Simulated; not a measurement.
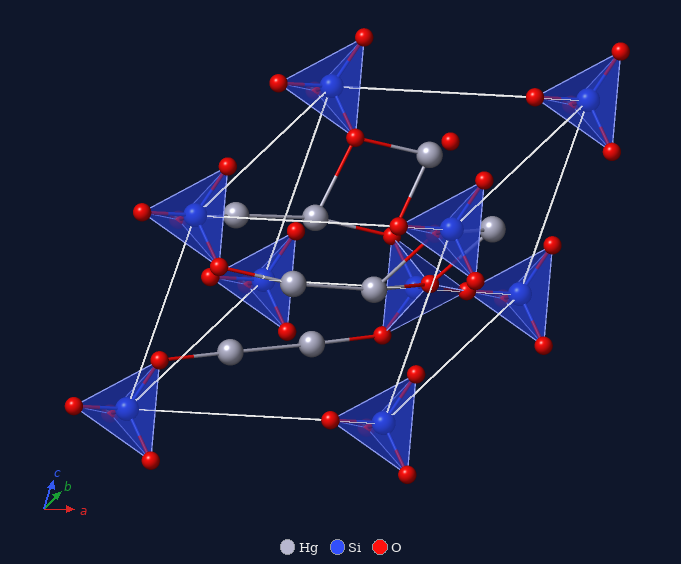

View from a general direction, drawn as a polyhedral model. One unit cell is framed, with atoms on its boundary repeated. Some atoms of the next cells are drawn as well.

Si2Hg6O7, a = 7.11 Å, b = 7.16 Å, c = 6.10 Å, α = 71.29°, β = 71.96°, γ = 66.95°.

Electronic-structure method: unnamed code, DFT, PAW plane waves, r2SCAN. Parameters: a kinetic-energy cutoff of 500 eV, k-points on a 3×3×3 grid, cold smearing of 0.16 eV, no spin polarisation.

What does the calculation say: metal or gapped?

A semiconductor at this level, with a gap of 2.06 eV on the k-mesh (the true edges may lie between mesh points, so the gap can be somewhat smaller).

How far is the cell from zero pressure?

The computed pressure is -1.2 GPa (stretched: it would shrink). The stress isn't hydrostatic: its largest component is 2.9 GPa in size.

The model is a known structure type with the cell strained and the atoms shaken on purpose; its atoms and cell weren't optimised. It was run through an electronic-structure code as a DFT input.

At this level of theory the cell isn't at rest (force components up to 2.6 eV/Å), so its distances can differ from those at equilibrium, the more so the softer the solid.

Time and hardware: the run behind this (15 atoms in its input) took 1.9 min (wall time) on 2 threads of Arm Neoverse N1. Command: `dft run input.yaml --threads 2 --pin off --max-ram 2560MiB --backend cpu --events-out ev --progress --plain --runs-dir out`. The host was shared, so the time is rough. The program was a development build.
